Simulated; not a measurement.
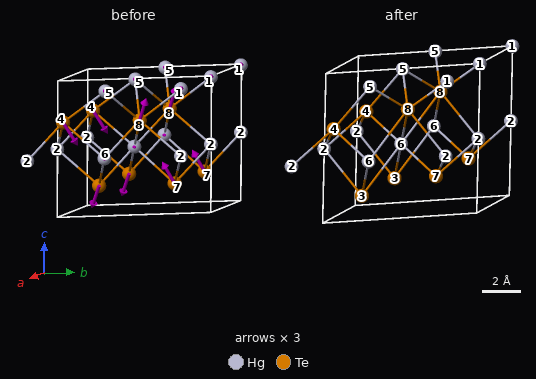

The structure of solid HgTe (built on the NiAs type) before (left) and after (right) a relaxation, at one scale. The purple arrows give the displacements (the part carried along by the change of the cell is left out), 3 times their true length.

Style: ball-and-stick. Shown: the cell of the calculation, repeated 2 × 1 × 1 with one cell outlined, slightly off an axis.

Case: shaken.

The calculation used DFT, PBEsol, plane waves, PAW. Settings: plane-wave cutoff 420 eV; k-point mesh 6 × 6 × 4; occupations fermi dirac; smearing width 0.05 eV; no spin polarisation; cell and atoms relaxed; force threshold 0.01 eV/Å; at most 120 steps.

Question: What changed between the two?

Answer: The run was cut off at its time limit before the relaxation converged, so the last structure is only a point on the way. The atom that moves furthest relative to the cell is Te3 (0.53 Å along [−3 −1 −2]). Largest moves by element: Te 0.53 Å, Hg 0.06 Å. The drawn cell changes as follows: a 4.132 → 4.428 Å (+7.2 %), b 8.233 → 8.312 Å (+1.0 %), c 7.350 → 8.000 Å (+8.8 %), α 88.9° → 85.9°, β 90.7° → 97.6°, γ 119.3° → 122.2°; the volume changes by +13.3 %. Among the contacts that change: Hg6–Te8 2.986 → 3.617 Å, Te3–Hg6 3.006 → 3.612 Å, Hg1–Te4 3.021 → 3.621 Å, Hg1–Te7 3.025 → 3.596 Å. Bond angles that change, for instance: Hg1–Te3–Hg5 85.9° → 100.4°, Hg1–Te8–Hg5 86.8° → 100.5°, Hg2–Te4–Hg6 88.8° → 100.5°. The space group stays P1 (No. 1). After 24 accepted moves (27 points after the start) the energy has fallen by 39.1 meV per atom. Largest force component: 0.25 eV/Å at the start, 0.017 eV/Å at the end. The pressure goes from 0.51 to 0.02 GPa. The line search rejected the trial steps at points 9, 16, 23 of the run, counted from 0. The run took 25 min on 2 threads of AMD EPYC 7R43 64-Core Processor (Zen 3) (shared host), peak memory 1.3 GiB.
